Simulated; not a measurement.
## Si: geometry relaxation

The run: geometry relaxation of Si (Cmmm, 1 atom in the cell). Method and program: DFT PBE, scalar-relativistic, plane waves, PAW, no spin polarisation.

The structure was made by a generator, so it may or may not be a known phase. Figures and captions count atoms from 1; the log counts them from 0 in places.

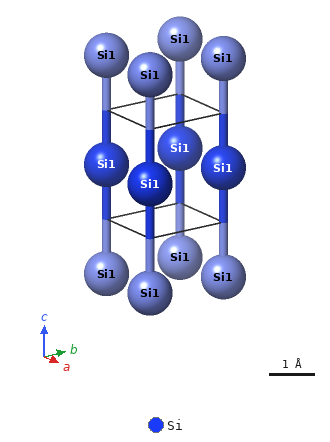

Figure 1. The structure as given in the input (ball-and-stick view of the cell of the calculation, seen slightly off an axis; neighbours outside the cell are drawn fainter; atoms are numbered from 1 in the order of the input).

The input:
```yaml
crystal:
  lattice:
    - [1.3306411698, -2.2506428131, 0.0]
    - [1.3306411698, 2.2506428131, 0.0]
    - [0.0, 0.0, 2.4987454142]
  atoms:
    - { symbol: Si, position: [0.0, 0.0, 0.5] }
basis:
  ecutwfc: 420
kpoints:
  mp_grid: { grid: [24, 24, 22] }
hamiltonian:
  xc: pbe
scf:
  occupations: { method: gaussian, width: 0.1 }
output:
  forces: true
  stress: true
  eigenvalues: true
relax:
  adjacent_minimum: "off"
  f_tol: 0.01
  max_steps: 80
  cell: { stress_tol: 0.05 }
```

Run on 1 thread of Arm Neoverse V2, 24 GiB of memory available, shared host.

Launched with:
```bash
dft run input.yaml --threads 1 --pin off --max-ram 2560MiB --backend cpu --events-out ev --progress --plain --runs-dir out
```

Output:
```
Engine: dft, aarch64-unknown-linux-gnu
Pseudopotentials: kind: paw
Pseudopotential: Si, paw, valence charge 4, recommended cutoff 420 eV (normal), Si.paw
Functional definition: PBE
  parameter kappa = 0.804
  parameter beta = 0.06672455060314922
  exchange = pbe_x(kappa = kappa, mu = beta*pi^2/3)
  correlation = pbe_c(beta = beta)
Crystal: 1 atoms, lattice volume = 14.966 Å³
Basis set: ecut = 420 eV, 299 PW (Γ), exchange–correlation on 36×36×36 points (8 copies of the dense FFT grid, shifted against one another)
Bands: 6, of which v1, the nominal top of the filled ones, is band 2 counted from 1 (1 counted from 0)
Symmetry: 8 space group operations
Space group: Cmmm (ITA 65), of the structure as read, at distance tolerance 2.5e-5 Å
k-points: 1884 of 12672
Non-local potential: Si, projectors of the file, l = 0: 2, l = 1: 2, l = 2: 2
PAW form: soft (Blöchl's): semilocal exchange-correlation on the pseudo side does not see the compensation charge
PAW one-centre angular grid: Si, 110 points (default); XC on 64 Gauss nodes
Initial density: superposition of atomic densities (neutral atoms: chi_scale 0, normalization atom), corrected by the library's trained network
Initial wavefunctions: pseudopotential atomic-orbital guess
Functional: x = pbe(κ = 0.804, μ = 0.2195149727645171), c = pbe(β = 0.06672455060314922)
SCF iter   1: F=—  HF=-635.502844 eV  |F-HF|=—  |Δ(HF+E_count)|=         —  Δρ=1.27e-3  dr2=1.91e-4  ethr=1.77e-3  ⟨swp⟩=5.0  Hψ=105549  notcnv=0
preconditioner: auto → none  [metal: Δε(μ)=0.004 eV  Ē_g=13.736 eV  σ=0.100 eV  W_gap=0.02  n_scr=0 (ndim 8)  ℏωp=19.2 eV  f_vac=0.000  D(μ)=0.37/eV (n_scr^D=0)]
SCF iter   2: F=—  HF=-635.502861 eV  |F-HF|=—  |Δ(HF+E_count)|=   1.61e-5  Δρ=4.47e-4  dr2=1.38e-5  ethr=4.77e-6  ⟨swp⟩=1.7  Hψ=27897  notcnv=0
SCF iter   3: F=—  HF=-635.502857 eV  |F-HF|=—  |Δ(HF+E_count)|=   3.12e-6  Δρ=1.21e-4  dr2=7.66e-7  ethr=3.44e-7  ⟨swp⟩=2.0  Hψ=14718  notcnv=0
iter 4 did not close the SCF: its close was put off for the readings that it lacked (scf_convergence_deferred on its scf_iter line)
SCF iter   4: F=-635.502859 eV  HF=-635.502859 eV  |F-HF|=6.28e-9  |Δ(HF+E_count)|=   1.29e-6  Δρ=8.76e-6  dr2=1.21e-8  ethr=1.92e-8  ⟨swp⟩=2.1  Hψ=14864  notcnv=0
iter 5 did not close the SCF: its close was put off for the readings that it lacked (scf_convergence_deferred on its scf_iter line)
SCF iter   5: F=-635.502859 eV  HF=-635.502859 eV  |F-HF|=4.78e-10  |Δ(HF+E_count)|=   4.49e-9  Δρ=2.55e-6  dr2=1.01e-9  ethr=3.02e-10  ⟨swp⟩=1.4  Hψ=12228  notcnv=0
SCF iter   6: F=-635.502859 eV  HF=-635.502859 eV  |F-HF|=1.43e-11  |Δ(HF+E_count)|=  3.56e-10  Δρ=4.64e-7  dr2=3.42e-11  ethr=2.53e-11  ⟨swp⟩=1.7  Hψ=34331  notcnv=0
SCF 1 converged in 6 iterations: F = -635.502859 eV  dr2 = 3.42e-11
  greatest PAW one-centre occupation: 0.652 electrons in one spin orbital (limit 2), on the Si atom at site 0 (counted from 0), in its partial waves of l = 0
relax step   1: F+E_penalty+E_count = -635.50285871 eV  Δ(F+E_penalty+E_count) = +0.000e0 eV  max|allowed force component| = 0.000e0 eV/Å  Δτ_max = 0.0000 Å  P = +0.863 GPa  Ω = 14.966 Å³  (6 SCF iters, dr2 threshold 1.00e-7 eV, accepted)
Crystal: 1 atoms, lattice volume = 15.061 Å³
Basis set: ecut = 420 eV, 307 PW (Γ), exchange–correlation on 36×36×36 points (8 copies of the dense FFT grid, shifted against one another)
Initial density: handed on by an earlier stage of this run
Initial wavefunctions: those handed on with the density
iter 1 solved again at ethr=2.43e-6 eV; its pass at ethr=3.10e-3 eV (dr2=9.73e-5 eV) is discarded
SCF iter   1: F=—  HF=-635.504423 eV  |F-HF|=—  |Δ(HF+E_count)|=         —  Δρ=7.46e-4  dr2=9.99e-5  ethr=2.43e-6  ⟨swp⟩=1.5  Hψ=109881  notcnv=0
preconditioner: auto → none  [metal: Δε(μ)=0.002 eV  Ē_g=13.686 eV  σ=0.100 eV  W_gap=0.01  n_scr=0 (ndim 8)  ℏωp=19.1 eV  f_vac=0.000  D(μ)=0.36/eV (n_scr^D=0)]
SCF iter   2: F=—  HF=-635.504372 eV  |F-HF|=—  |Δ(HF+E_count)|=   5.01e-5  Δρ=2.48e-4  dr2=1.05e-5  ethr=2.43e-6  ⟨swp⟩=1.0  Hψ=11304  notcnv=0
SCF iter   3: F=-635.504368 eV  HF=-635.504368 eV  |F-HF|=2.21e-9  |Δ(HF+E_count)|=   3.98e-6  Δρ=2.16e-5  dr2=3.94e-8  ethr=2.50e-9  ⟨swp⟩=4.0  Hψ=64757  notcnv=0
SCF 2 converged in 3 iterations: F = -635.504368 eV  dr2 = 3.94e-8
relax step   2: F+E_penalty+E_count = -635.50436842 eV  Δ(F+E_penalty+E_count) = -1.510e-3 eV  max|allowed force component| = 0.000e0 eV/Å  Δτ_max = 0.0000 Å  P = +0.226 GPa  Ω = 15.061 Å³  energy of the carried Pulay correction = -1.796e-5 eV  (3 SCF iters, dr2 threshold 1.00e-7 eV, accepted)
Crystal: 1 atoms, lattice volume = 15.093 Å³
iter 1 solved again at ethr=2.82e-6 eV; its pass at ethr=3.10e-3 eV (dr2=1.13e-4 eV) is discarded
SCF iter   1: F=—  HF=-635.504860 eV  |F-HF|=—  |Δ(HF+E_count)|=         —  Δρ=8.22e-4  dr2=1.16e-4  ethr=2.82e-6  ⟨swp⟩=1.5  Hψ=110334  notcnv=0
preconditioner: auto → none  [metal: Δε(μ)=0.005 eV  Ē_g=13.669 eV  σ=0.100 eV  W_gap=0.03  n_scr=0 (ndim 8)  ℏωp=19.1 eV  f_vac=0.000  D(μ)=0.37/eV (n_scr^D=0)]
SCF iter   2: F=—  HF=-635.504819 eV  |F-HF|=—  |Δ(HF+E_count)|=   4.08e-5  Δρ=2.80e-4  dr2=1.27e-5  ethr=2.82e-6  ⟨swp⟩=1.0  Hψ=11304  notcnv=0
SCF iter   3: F=—  HF=-635.504803 eV  |F-HF|=—  |Δ(HF+E_count)|=   1.63e-5  Δρ=1.96e-5  dr2=3.34e-8  ethr=2.50e-9  ⟨swp⟩=4.1  Hψ=65958  notcnv=0
SCF iter   4: F=-635.504803 eV  HF=-635.504803 eV  |F-HF|=4.90e-10  |Δ(HF+E_count)|=   5.70e-9  Δρ=3.72e-6  dr2=1.64e-9  ethr=8.36e-10  ⟨swp⟩=2.0  Hψ=35723  notcnv=0
SCF 3 converged in 4 iterations: F = -635.504803 eV  dr2 = 1.64e-9
relax step   3: F+E_penalty+E_count = -635.50480270 eV  Δ(F+E_penalty+E_count) = -4.343e-4 eV  max|allowed force component| = 0.000e0 eV/Å  Δτ_max = 0.0000 Å  P = +0.069 GPa  Ω = 15.093 Å³  energy of the carried Pulay correction = -2.550e-5 eV  (4 SCF iters, dr2 threshold 1.00e-7 eV, accepted)
Crystal: 1 atoms, lattice volume = 15.101 Å³
iter 1 solved again at ethr=1.36e-7 eV; its pass at ethr=3.10e-3 eV (dr2=5.44e-6 eV) is discarded
SCF iter   1: F=—  HF=-635.504854 eV  |F-HF|=—  |Δ(HF+E_count)|=         —  Δρ=1.86e-4  dr2=5.59e-6  ethr=1.36e-7  ⟨swp⟩=1.8  Hψ=108681  notcnv=0
preconditioner: auto → none  [metal: Δε(μ)=0.001 eV  Ē_g=13.663 eV  σ=0.100 eV  W_gap=0.01  n_scr=0 (ndim 8)  ℏωp=19.1 eV  f_vac=0.000  D(μ)=0.38/eV (n_scr^D=0)]
SCF iter   2: F=—  HF=-635.504841 eV  |F-HF|=—  |Δ(HF+E_count)|=   1.37e-5  Δρ=6.85e-5  dr2=7.13e-7  ethr=1.36e-7  ⟨swp⟩=1.0  Hψ=11304  notcnv=0
SCF iter   3: F=-635.504840 eV  HF=-635.504840 eV  |F-HF|=7.96e-11  |Δ(HF+E_count)|=   2.42e-7  Δρ=4.64e-6  dr2=1.87e-9  ethr=2.50e-9  ⟨swp⟩=5.0  Hψ=57161  notcnv=0
SCF 4 converged in 3 iterations: F = -635.504840 eV  dr2 = 1.87e-9
relax step   4: F+E_penalty+E_count = -635.50484035 eV  Δ(F+E_penalty+E_count) = -3.764e-5 eV  max|allowed force component| = 0.000e0 eV/Å  Δτ_max = 0.0000 Å  P = +0.005 GPa  Ω = 15.101 Å³  energy of the carried Pulay correction = -2.610e-5 eV  (3 SCF iters, dr2 threshold 1.00e-7 eV, accepted)
Crystal: 1 atoms, lattice volume = 15.107 Å³
Basis set: ecut = 420 eV, 315 PW (Γ), exchange–correlation on 36×36×36 points (8 copies of the dense FFT grid, shifted against one another)
iter 1 solved again at ethr=1.56e-6 eV; its pass at ethr=3.10e-3 eV (dr2=6.22e-5 eV) is discarded
SCF iter   1: F=—  HF=-635.504932 eV  |F-HF|=—  |Δ(HF+E_count)|=         —  Δρ=6.32e-4  dr2=6.41e-5  ethr=1.56e-6  ⟨swp⟩=2.0  Hψ=110373  notcnv=0
preconditioner: auto → none  [metal: Δε(μ)=0.010 eV  Ē_g=13.661 eV  σ=0.100 eV  W_gap=0.06  n_scr=0 (ndim 8)  ℏωp=19.1 eV  f_vac=0.000  D(μ)=0.37/eV (n_scr^D=0)]
SCF iter   2: F=—  HF=-635.504899 eV  |F-HF|=—  |Δ(HF+E_count)|=   3.24e-5  Δρ=2.34e-4  dr2=8.46e-6  ethr=1.56e-6  ⟨swp⟩=1.0  Hψ=11304  notcnv=0
SCF iter   3: F=—  HF=-635.504897 eV  |F-HF|=—  |Δ(HF+E_count)|=   2.76e-6  Δρ=1.39e-5  dr2=1.22e-8  ethr=1.23e-9  ⟨swp⟩=4.3  Hψ=57132  notcnv=0
SCF iter   4: F=-635.504897 eV  HF=-635.504897 eV  |F-HF|=5.04e-11  |Δ(HF+E_count)|=   6.54e-9  Δρ=1.65e-6  dr2=2.01e-10  ethr=3.05e-10  ⟨swp⟩=1.8  Hψ=34336  notcnv=0
SCF 5 converged in 4 iterations: F = -635.504897 eV  dr2 = 2.01e-10
  greatest PAW one-centre occupation: 0.653 electrons in one spin orbital (limit 2), on the Si atom at site 0 (counted from 0), in its partial waves of l = 0
relax step   5: F+E_penalty+E_count = -635.50489672 eV  Δ(F+E_penalty+E_count) = -5.637e-5 eV  max|allowed force component| = 0.000e0 eV/Å  Δτ_max = 0.0000 Å  P = -0.046 GPa  Ω = 15.107 Å³  energy of the carried Pulay correction = -2.517e-5 eV  (4 SCF iters, dr2 threshold 4.92e-8 eV, accepted)
Crystal: 1 atoms, lattice volume = 15.102 Å³
iter 1 solved again at ethr=1.12e-7 eV; its pass at ethr=3.10e-3 eV (dr2=4.47e-6 eV) is discarded
SCF iter   1: F=—  HF=-635.504923 eV  |F-HF|=—  |Δ(HF+E_count)|=         —  Δρ=1.67e-4  dr2=4.60e-6  ethr=1.12e-7  ⟨swp⟩=1.6  Hψ=108213  notcnv=0
preconditioner: auto → none  [metal: Δε(μ)=0.009 eV  Ē_g=13.665 eV  σ=0.100 eV  W_gap=0.05  n_scr=0 (ndim 8)  ℏωp=19.1 eV  f_vac=0.000  D(μ)=0.38/eV (n_scr^D=0)]
SCF iter   2: F=—  HF=-635.504909 eV  |F-HF|=—  |Δ(HF+E_count)|=   1.38e-5  Δρ=5.77e-5  dr2=5.15e-7  ethr=1.12e-7  ⟨swp⟩=1.0  Hψ=11304  notcnv=0
SCF iter   3: F=-635.504909 eV  HF=-635.504909 eV  |F-HF|=1.72e-10  |Δ(HF+E_count)|=   1.74e-7  Δρ=4.02e-6  dr2=1.25e-9  ethr=2.50e-9  ⟨swp⟩=4.9  Hψ=53564  notcnv=0
SCF 6 converged in 3 iterations: F = -635.504909 eV  dr2 = 1.25e-9
relax step   6: F+E_penalty+E_count = -635.50490885 eV  Δ(F+E_penalty+E_count) = -1.214e-5 eV  max|allowed force component| = 0.000e0 eV/Å  Δτ_max = 0.0000 Å  P = -0.001 GPa  Ω = 15.102 Å³  energy of the carried Pulay correction = -2.472e-5 eV  (3 SCF iters, dr2 threshold 1.00e-7 eV, accepted)
Initial wavefunctions: pseudopotential atomic-orbital guess (no wavefunctions were taken with the density)
iter 1 solved again at ethr=9.50e-8 eV; its pass at ethr=3.10e-3 eV (dr2=3.80e-6 eV) is discarded
SCF iter   1: F=—  HF=-635.504959 eV  |F-HF|=—  |Δ(HF+E_count)|=         —  Δρ=1.75e-5  dr2=4.61e-9  ethr=9.50e-8  ⟨swp⟩=3.0  Hψ=139262  notcnv=0
SCF iter   2: F=—  HF=-635.504947 eV  |F-HF|=—  |Δ(HF+E_count)|=   1.21e-5  Δρ=8.58e-6  dr2=1.32e-9  ethr=1.15e-10  ⟨swp⟩=2.0  Hψ=15174  notcnv=0
SCF iter   3: F=—  HF=-635.504947 eV  |F-HF|=—  |Δ(HF+E_count)|=   1.20e-8  Δρ=1.58e-6  dr2=1.28e-10  ethr=3.31e-11  ⟨swp⟩=2.5  Hψ=15092  notcnv=0
SCF iter   4: F=—  HF=-635.504947 eV  |F-HF|=—  |Δ(HF+E_count)|=  2.73e-10  Δρ=4.65e-7  dr2=2.71e-11  ethr=3.19e-12  ⟨swp⟩=1.8  Hψ=13749  notcnv=0
SCF iter   5: F=-635.504947 eV  HF=-635.504947 eV  |F-HF|=0.00e0  |Δ(HF+E_count)|=  3.87e-12  Δρ=9.30e-8  dr2=7.66e-13  ethr=1.00e-12  ⟨swp⟩=4.9  Hψ=31604  notcnv=0
SCF 7 converged in 5 iterations: F = -635.504947 eV  dr2 = 7.66e-13
relax step   7: F+E_penalty+E_count = -635.50494655 eV  Δ(F+E_penalty+E_count) = -3.769e-5 eV  max|allowed force component| = 0.000e0 eV/Å  Δτ_max = 0.0000 Å  P = +0.004 GPa  Ω = 15.102 Å³  stress off target by 6.18e-3 GPa  SCF on the basis re-selected at this cell (its energy is not comparable with the rows above)  (5 SCF iters)
```

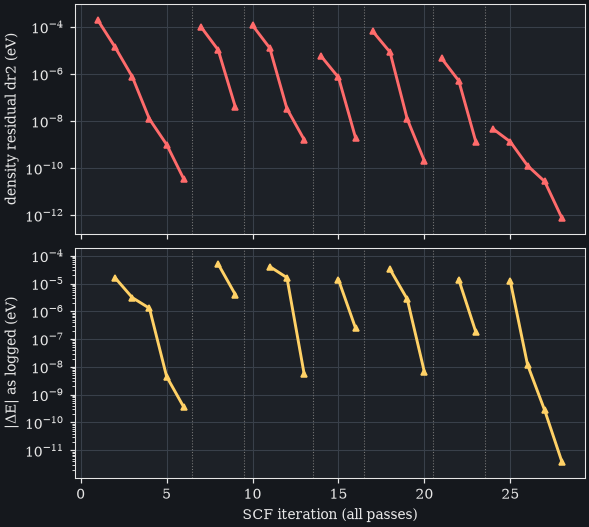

Figure 2. Convergence of the self-consistent field: density residual dr2 and size of the energy change against the SCF iteration. The dotted lines part the SCF passes of the relaxation: geometry steps, rejected trials and re-solves on a re-selected basis. The 7 passes take 3 to 6 iterations each, 28 in all.

```
basis re-selected at this cell: Δ(F+E_penalty+E_count) = -3.769e-5 eV, ΔP = +0.005 GPa vs the last step (what re-selecting the basis moved, of the pressure what is left beyond the Pulay correction that the steps carried, after the strain that the cell walked since its last selection, with what the two solves' SCF thresholds leave and, on support functions, any second-order correction that the steps lacked; it is no measure of the basis error at this ecutwfc). This SCF's stress stands 6.18e-3 GPa from its target on what of the cell is left free (relax.cell.stress_tol is 5.00e-2 GPa) and its largest allowed force component is 0.00e0 eV/Å (relax.f_tol is 1.00e-2 eV/Å): within both
SCF converged after 5 iterations
Free energy (F): -635.504947 eV
Harris-Foulkes:  -635.504947 eV  (|F-HF|=0.00e0)
Internal energy: -635.503047 eV  (E = F + TS)
E sigma→0 (E₀):  -635.503997 eV
Entropy (-TS):   -0.001900 eV (-1.900 meV/atom)
Fermi energy:    9.878065 eV
--- Per-component energies (eV) ---
  E_band       = 17.391120
  E_kinetic    = 40.984471
  E_local      = -1.471968  (includes V_loc(G=0)·N_el)
  E_nonlocal   = 25.413789
  E_hartree    = 1.099976
  E_xc         = -55.819560
  E_vxc        = -47.607854  (∫ρ·V_xc dr)
  E_paw        = -512.393220  (= ΣΔE_a)
  E_vpaw       = -2.127276  (= ΣTr[D̂ρ^β])
  E_aug_tail   = 0.000006  (compensation charges beyond the density's cutoff)
  E_ewald      = -133.316541
  E_smearing   = -0.001900  (= −TS)
  E_closure    = 0.000000  (closes the sum)
  Σ components = -635.504947   (vs F -635.504947, Δ=0.00e0)
--- Forces (eV/Å), atoms counted from 1 ---
  atom   1  Si     0.00000000     0.00000000     0.00000000
  max |Σ_I F_I| component: 5.70e-32 eV/Å
--- Stress (GPa, compression-positive) ---
        0.006179      -0.000000       0.000000
       -0.000000       0.002401      -0.000000
        0.000000      -0.000000       0.004051
  P = ⅓ Tr σ = 0.0042 GPa (0.042 kbar)
--- Band table (eV; the first three rows and the last of 1884) ---
  k-point 0: bands = ["-4.0269", "17.3483", "17.7130", "19.8822", "19.8842", "21.9797"]
  k-point 1: bands = ["-3.9794", "15.8608", "19.1797", "19.9196", "19.9216", "22.0180"]
  k-point 2: bands = ["-3.8369", "14.2146", "20.0312", "20.0332", "20.7521", "22.1317"]
  k-point 1883: bands = ["7.0007", "7.7679", "7.8746", "11.4368", "18.4165", "21.9911"]
--- Relaxed structure (6 steps of the walk, 6 accepted, 1 SCFs on fresh bases) ---
  F+E_penalty+E_count = -635.50494655 eV   max|allowed force component| = 0.000e0 eV/Å   (the final SCF, on the basis selected at the relaxed cell)
  cell:  # Å, volume = 15.1020 Å³
    - [1.3238394492273051, -2.293168623340988, 0.0]
    - [1.3238394492273051, 2.293168623340988, 0.0]
    - [0.0, 0.0, 2.4873294020454804]
  atoms:
    - { symbol: Si, position: [0.0, 0.0, 0.5] }
```

Trajectory as extended XYZ (Å, eV, eV/Å), 7 frames, from step=1 to step=7:
```
1
Lattice="1.3306 -2.2506 0.0000 1.3306 2.2506 0.0000 0.0000 0.0000 2.4987" Properties=species:S:1:pos:R:3:forces:R:3 step=1 energy=-635.50286 pressure_GPa=0.86
Si    0.0000    0.0000    1.2494    0.0000   0.0000   0.0000
1
Lattice="1.3336 -2.2656 0.0000 1.3336 2.2656 0.0000 0.0000 0.0000 2.4923" Properties=species:S:1:pos:R:3:forces:R:3 step=2 energy=-635.50437 pressure_GPa=0.23
Si    0.0000    0.0000    1.2462    0.0000   0.0000   0.0000
1
Lattice="1.3330 -2.2801 0.0000 1.3330 2.2801 0.0000 0.0000 0.0000 2.4829" Properties=species:S:1:pos:R:3:forces:R:3 step=3 energy=-635.50480 pressure_GPa=0.07
Si    0.0000    0.0000    1.2414    0.0000   0.0000   0.0000
1
Lattice="1.3313 -2.2822 0.0000 1.3313 2.2822 0.0000 0.0000 0.0000 2.4851" Properties=species:S:1:pos:R:3:forces:R:3 step=4 energy=-635.50484 pressure_GPa=0.00
Si    0.0000    0.0000    1.2426    0.0000   0.0000   0.0000
1
Lattice="1.3245 -2.2907 0.0000 1.3245 2.2907 0.0000 0.0000 0.0000 2.4896" Properties=species:S:1:pos:R:3:forces:R:3 step=5 energy=-635.50490 pressure_GPa=-0.05
Si    0.0000    0.0000    1.2448    0.0000   0.0000   0.0000
1
Lattice="1.3238 -2.2932 0.0000 1.3238 2.2932 0.0000 0.0000 0.0000 2.4873" Properties=species:S:1:pos:R:3:forces:R:3 step=6 energy=-635.50491 pressure_GPa=-0.00
Si    0.0000    0.0000    1.2437    0.0000   0.0000   0.0000
1
Lattice="1.3238 -2.2932 0.0000 1.3238 2.2932 0.0000 0.0000 0.0000 2.4873" Properties=species:S:1:pos:R:3:forces:R:3 step=7 energy=-635.50495 pressure_GPa=0.00
Si    0.0000    0.0000    1.2437    0.0000   0.0000   0.0000
```

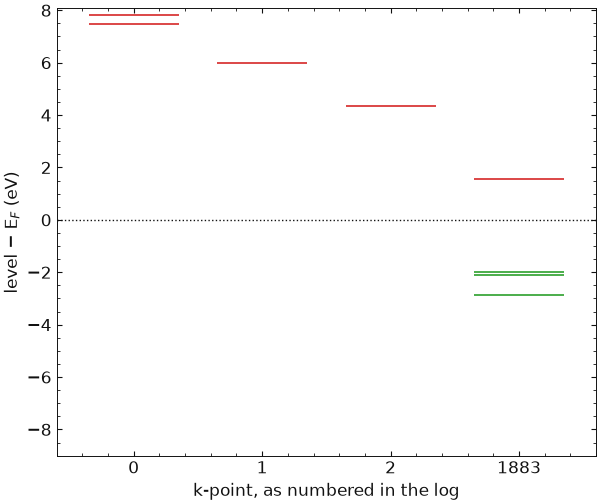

Figure 3. Kohn–Sham levels near the Fermi level (dotted) at the few k-points that the log prints; levels within 0.02 eV of each other stand side by side. The system is metallic on the full mesh.

Key numbers:

```csv
quantity,value
outcome,converged
space group (tolerance 0.01 Å),Cmmm (65) → P6/mmm (191)
electrons treated,4
free energy,−635.5049 eV
Fermi energy,9.878 eV
gap on the k-point mesh,none (metallic)
pressure,0.00 GPa
final volume,15.10 Å³
largest force (length of the vector) at the end,under 0.001 eV/Å
final cell,"a = 2.648 Å, b = 2.648 Å, c = 2.487 Å, α = 90.00°, β = 90.00°, γ = 120.00°"
wall time,83 s
peak memory,0.55 GiB
```
